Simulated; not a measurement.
System: Mg₂ZnO₃, space group Immm (No. 71) (cell built by us, not taken from a database).

Input file:
```
crystal:
  lattice:
    - [-1.5152661521, 2.1380242859, 4.5378060168]
    - [1.5152661521, -2.1380242859, 4.5378060168]
    - [1.5152661521, 2.1380242859, -4.5378060168]
  atoms:
    - { symbol: Mg, position: [0.1656095829, 0.1656095829, 0.0] }
    - { symbol: Mg, position: [0.8343904171, 0.8343904171, 0.0] }
    - { symbol: Zn, position: [0.5, 0.5, 0.0] }
    - { symbol: O, position: [0.0, 0.5, 0.5] }
    - { symbol: O, position: [0.67107434, 0.17107434, 0.5] }
    - { symbol: O, position: [0.32892566, 0.82892566, 0.5] }
basis:
  ecutwfc: 420
kpoints:
  mp_grid: { grid: [10, 10, 10] }
hamiltonian:
  xc: pbe
scf:
  occupations: { method: fixed }
output:
  eigenvalues: true
phonons:
  method: dfpt
  dielectric: true
  rigid_motions: translations
  eigenvectors: true
```

Command:
```bash
dft run input.yaml --threads 1 --pin off --max-ram 2560MiB --backend cpu --events-out ev --progress --plain --runs-dir out
```

How it was computed, with an electronic-structure code: infrared-active and silent optical phonons at the zone centre of an insulator with atoms at rest in the given cell, intensity summed over the level, zero macroscopic field, imaginary frequencies are negative, field response on a mesh refined by the program; PAW. Level: PBE, no spin polarisation.

- wave cutoff: 420 eV
- k mesh: 10×10×10
- occupations: fixed
- pressure: 0 GPa

Predict the infrared spectrum of the zone-centre phonons.

The strongest infrared line is at 337.1 cm⁻¹, followed by 351.8 (88 % of it), 332.5 (64 % of it) and 346.7 (42 % of it).

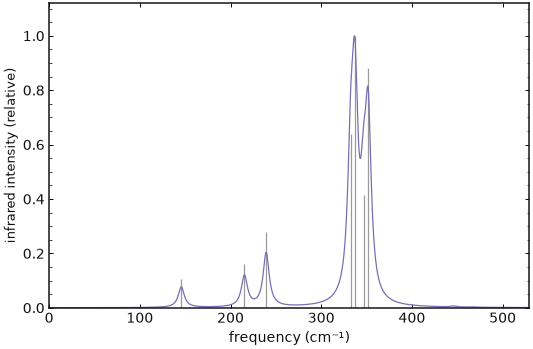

Lines are broadened by Lorentzians of 8 cm⁻¹ full width; the spectrum is scaled to its strongest line. These are zero-field (TO) frequencies; inactive modes don't show.

Run time: the PBE phonon run behind this needed 33 min of wall time on one thread of Intel Xeon 6975P-C (Granite Rapids), with a peak memory of 2.3 GiB. The host was shared, so the time is rough. The program was a development build.
